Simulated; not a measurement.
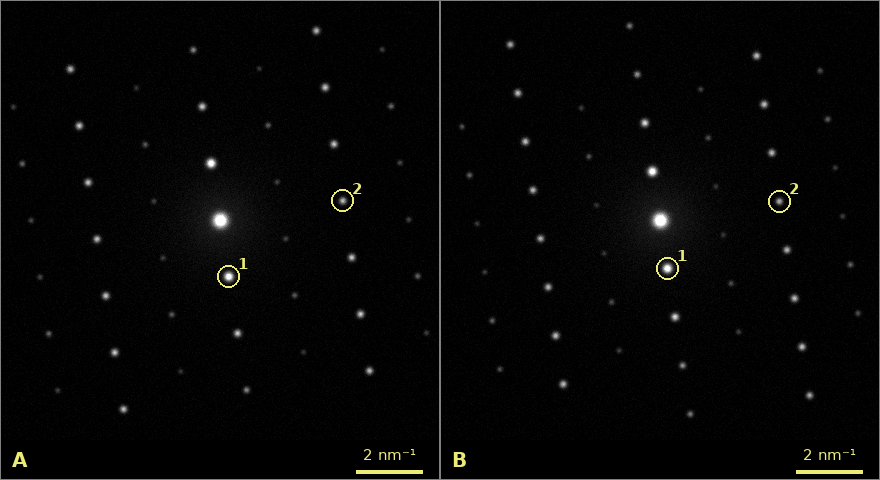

Kinematic electron diffraction patterns (120 kV, B = 0.5 Å², same scale) along [001] of the run's own cell, for the start and the end of one relaxation of HfO2 with DFT PBE, scalar-relativistic, plane waves, PAW. k mesh 6×6×6. The start is a generated model structure, and the relaxation ends in the nearest stationary point of its symmetry, not necessarily the ground state. Spot 1 is -1 1 0 and spot 2 is -1 -1 0 in both.

Start structure:

```
CELL_PARAMETERS angstrom
-4.03408 4.03408 2.96454
4.03408 -4.03408 2.96454
4.03408 4.03408 -2.96454
ATOMIC_POSITIONS crystal
Hf 0.25000 0.75000 0.50000
Hf 0.75000 0.25000 0.50000
O 0.16361 0.50000 0.66361
O 0.50000 0.16361 0.66361
O 0.50000 0.83639 0.33639
O 0.83639 0.50000 0.33639
```

Question: Which pattern belongs to the start structure, and which to the relaxed one?

Answer: A is the start: its cell gives d(1) = 5.705 Å, d(2) = 2.631 Å and an angle of 90.0°. B is the relaxed structure, with d(1) = 6.666 Å (+16.8 %), d(2) = 2.709 Å (+3.0 %) and 90.0°.

Question: Summarise the relaxation behind the change.

Answer: The volume changed by +36.5 % to 43.91 Å³ an atom; with the mean shift removed, the atoms moved by up to 0.22 Å relative to the cell; the space group stayed I4/mmm (No. 139); the free energy fell by 9.6 meV an atom. Relaxed cell: a = 7.296 Å, b = 7.296 Å, c = 7.296 Å, α = 99.50°, β = 99.50°, γ = 132.05°.

Cost: the PBE cell relaxation behind this (6 atoms in its input) took 4.1 min on one thread of Intel Xeon 6975P-C (Granite Rapids), with a peak memory of 0.67 GiB. The command was `dft run input.yaml --threads 1 --pin off --max-ram 2560MiB --backend cpu --events-out ev --progress --plain --runs-dir out`. The host was shared, and the program was a development build.
